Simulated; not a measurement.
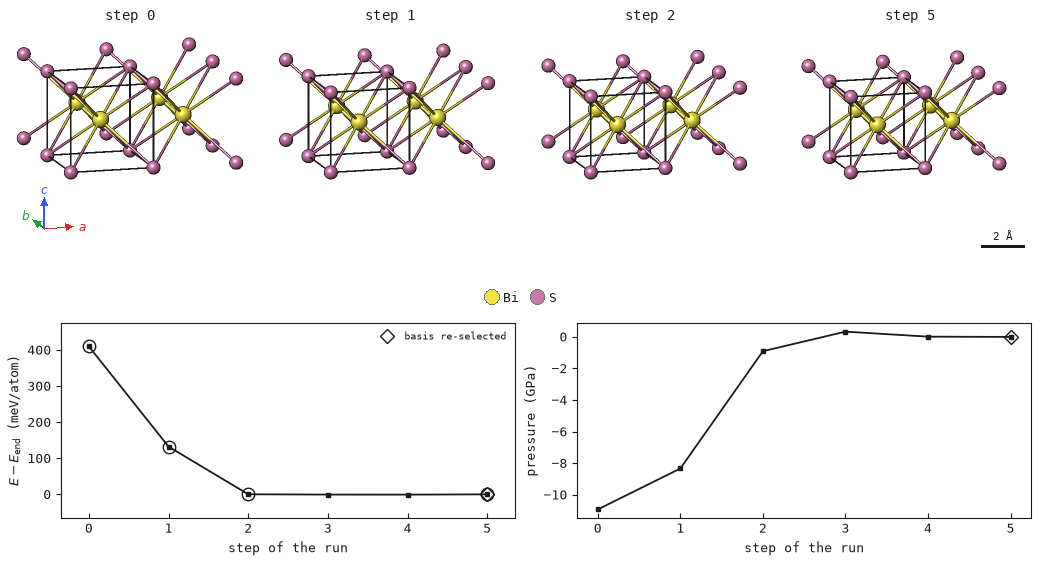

Frames of a relaxation of solid BiS (a generated structure, set up in Pm-3m), marked on the history of the run. A ball-and-stick model of the cell of the calculation, repeated 2 × 2 × 1 with one cell outlined, seen slightly off an axis.

The run lets cell and atoms move.

All numbers below come from an electronic-structure code, Kohn-Sham DFT of a periodic cell, PBE, built-in PAW.

Input file:
```yaml
crystal:
  lattice:
    - [4.00294434, 0.0, 0.0]
    - [0.0, 4.00294434, 0.0]
    - [0.0, 0.0, 4.00294434]
  atoms:
    - { symbol: Bi, position: [0.5, 0.5, 0.5] }
    - { symbol: S, position: [0.0, 0.0, 0.0] }
hamiltonian:
  xc: pbe
  pseudopotentials: { kind: paw }
kpoints:
  mp_grid: { grid: [7, 7, 7] }
scf:
  occupations: { method: fermi_dirac, width: 0.05 }
output:
  forces: true
  stress: true
  eigenvalues: true
relax:
  f_tol: 0.01
  max_steps: 40
  cell: { stress_tol: 0.05 }
```

Launched with:
```bash
dft run input.yaml --threads 2 --pin off --max-ram 5632MiB --backend cpu --events-out ev --progress --plain --runs-dir out
```

Q: Describe the path.

A: Over 4 accepted moves (5 points after the start) the energy falls by 409 meV per atom. All forces vanish by symmetry, so only the cell relaxes. Pressure: −10.93 GPa at the start and −0.01 GPa at the end. The SCF was repeated once at an unchanged geometry on a basis and grid sized afresh for the cell, which shifted the energy by 0.8 meV per atom at most. No atom moves by more than 0.005 Å relative to the cell. The drawn cell changes as follows: a = b = c 4.003 → 3.597 Å (−10.2 %); the volume changes by −27.5 %. Some distances before and after: Bi–S 3.467 → 3.115 Å. The space group stays Pm-3m (No. 221). Energy changes below include the shifts from bases selected anew. From step 0 to 1: volume −13.9 %, energy −277 meV per atom. From step 1 to 2: volume −14.6 %, energy −132 meV per atom. From step 2 to 5: volume −1.3 %, energy −0.2 meV per atom.

```
step  E − E(0), meV/atom  pressure, GPa  volume, Å³/atom                      note
   0                0.00         -10.93           32.071                          
   1             -277.42          -8.34           27.605                          
   2             -409.25          -0.92           23.575                          
   3             -410.11           0.32           23.159                          
   4             -410.20           0.01           23.262                          
   5             -409.41          -0.01           23.262  same geometry, new basis
```

The PBE cell relaxation behind this (2 atoms in its input) took 4.1 s of wall time on 2 threads of Arm Neoverse V2, with a peak memory of 0.31 GiB. The host was shared with other jobs. The program was a development build.
